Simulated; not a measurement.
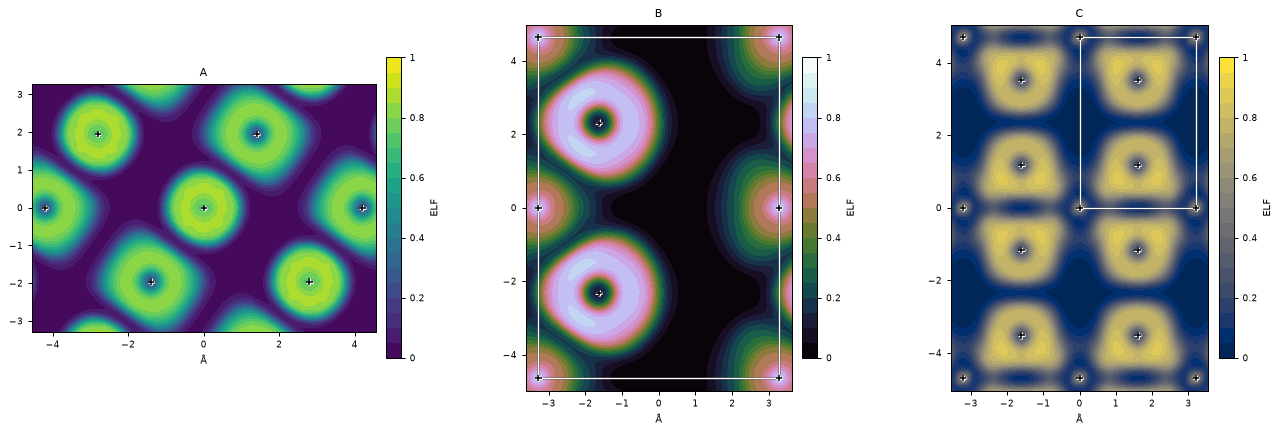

The ELF of 3 systems, each on a plane through atoms (crosses mark nuclei in the plane).

Method: DFT, r2SCAN, plane waves, PAW.

System 1: HgSe, the (011) plane of the conventional cell. Space group F-43m; started from the zincblende prototype, which need not be the ambient phase; changed on purpose from its base cell (hydrostatic strain +6.0%); computed pressure about −6 GPa in this cell.

System 2: CaO, the (110) plane of the conventional cell. Space group R-3m; started from the rocksalt prototype, which need not be the ambient phase; changed on purpose from its base cell (shear 111 strain +1.2%).

```
CELL_PARAMETERS angstrom
2.39755 0.00000 -2.39755
-2.39755 2.39755 0.00000
4.85360 4.85360 4.85360
ATOMIC_POSITIONS crystal
Ca 0.00000 0.00000 0.00000
Ca 0.66667 0.33333 0.33333
Ca 0.33333 0.66667 0.66667
O 0.33333 0.66667 0.16667
O 0.00000 0.00000 0.50000
O 0.66667 0.33333 0.83333
```

System 3: SiO₂, the (010) plane of the conventional cell. Space group I4/mmm; started from the fluorite prototype, which need not be the ambient phase; changed on purpose from its base cell (uniaxial x strain +3.7%); computed pressure about −10 GPa in this cell.

```
Si O
1.0
     0.00000   -2.26417   -2.26417
     0.00000   -2.26417    2.26417
    -4.69679    0.00000    0.00000
Si O
2 4
Direct
  0.50000 0.50000 0.50000
  0.00000 0.00000 0.00000
  0.50000 0.00000 0.75000
  0.00000 0.50000 0.25000
  0.50000 0.00000 0.25000
  0.00000 0.50000 0.75000
```

### Match each panel to its system.

Panel A is system 2, CaO: the plane holds Ca and O. Ca–O (2.41 Å): the ELF is about 0.10 at the midpoint: a closed-shell, largely ionic contact. Panel B is system 1, HgSe: the plane holds Hg and Se. Hg–Se (2.84 Å): the ELF is about 0.35 at the midpoint and 0.20 at its lowest between the atoms. Panel C is system 3, SiO₂: the plane holds Si and O. Si–O (1.99 Å): the ELF peaks at about 0.85 between the atoms.

Time and hardware: 3 timed runs behind this (r2SCAN single point; inputs of 2 to 3 atoms) took 2.7 to 7.3 s of wall time each, on 4 threads (processor not recorded). Launch command: `dft run input.yaml --threads 4 --pin off --max-ram 3686MiB --backend cpu --events-out ev --progress --plain --runs-dir out`. The program was a development build.
